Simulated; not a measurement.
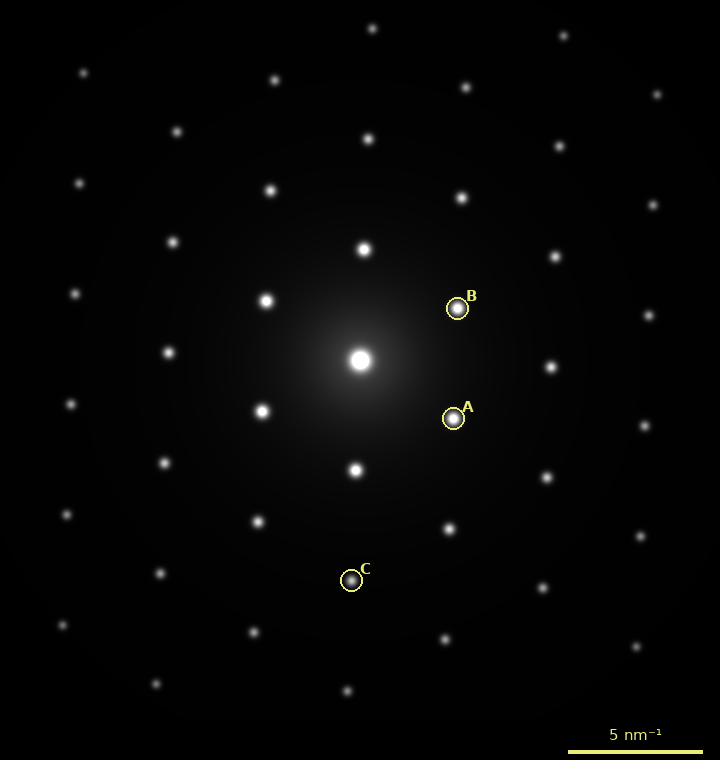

The pattern is a kinematic simulation for 200 kV electrons (no multiple scattering; isotropic B = 0.5 Å²). The zone axis points towards the electron source and the pattern is seen from the source side.

The sample is ThAs, space group F-43m (No. 216), a = 6.826 Å. Structure: the input geometry of an electronic-structure calculation (not necessarily at equilibrium); the starting structure was generated, so it need not be a known form of this composition.

```tsv
atom	site	symmetry	x	y	z
Th	4a	-43m	0.0000	0.0000	0.0000
As	4d	-43m	0.2500	0.2500	0.7500
```

Spot A is indexed -2 0 2 and spot B 0 -2 2.

What are the indices of the remaining marked spot?

Answer. C = 2A − 2B = -4 4 0 (d = 1.207 Å).

Find the zone axis.

Answer. The cross product of A and B is parallel to [111]; every spot obeys hu + kv + lw = 0.

What are the spacings of A and B and the angle between them?

Answer. d(A) = 2.414 Å, d(B) = 2.414 Å, and the angle is 60.0°.

The PBEsol single point behind this (2 atoms in its input) took 8.4 s on 4 threads (processor not recorded). The program was a development build.
